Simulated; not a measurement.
System: rocksalt RbH, space group Fm-3m, 2 atoms in the primitive cell, relaxed with r2SCAN; cubic a = 6.004 Å. Starting point: PBE, built-in PAW set, no spin polarisation, no spin-orbit coupling, 4×4×4 k mesh, 420 eV cutoff, fixed occupations. Many-body step: G0W0 with empty bands 225, screening cutoff 150 eV and frequency treatment contour deformation.

In PBE the smallest gap over these k points is 2.91 eV, with direct gaps of 2.91 eV at L, 5.38 eV at W and 8.66 eV at Γ.

Question: What does G0W0 give?

Answer: Over the k points that were corrected, the smallest gap goes from 2.91 eV in PBE (direct at L) to 5.03 eV in G0W0 (direct at L), a change of +2.12 eV (+73 %). Counted from the valence top, the lowest empty level moves by +2.12 eV at L, +2.19 eV at W and +2.14 eV at Γ; over the 6 points that were corrected the shifts run from +2.12 to +2.19 eV: a spread of 0.07 eV on a mean of 2.16 eV, so one scissor shift describes this level well. Down to 1.9 eV under the top, the filled levels keep their spacing within a few percent.

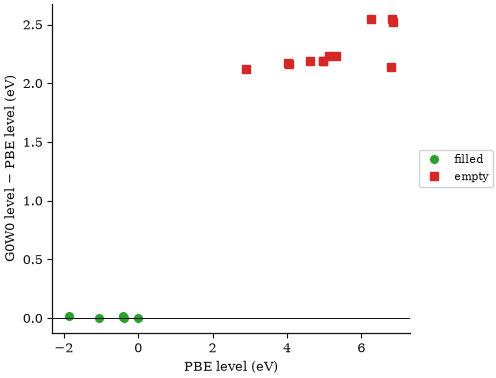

Change of each level from PBE to G0W0 against its PBE energy, both sets counted from their own valence top.

| k point | PBE direct gap (eV) | G0W0 direct gap (eV) |
| --- | --- | --- |
| L | 2.91 | 5.03 |
| W | 5.38 | 7.56 |
| Γ | 8.66 | 10.78 |

The k mesh is coarse (spacing up to 0.45 Å⁻¹), so the values aren't converged. Bands, cutoffs and mesh are finite, so these values aren't at the basis limit.

The run behind this (2 atoms in its input) took 40 s (wall time) on 2 threads (processor not recorded). Launch command: `dft run input.yaml --threads 2 --pin off --max-ram 2211MiB --backend cpu --events-out ev --progress --plain --runs-dir out`. The program was a development build.
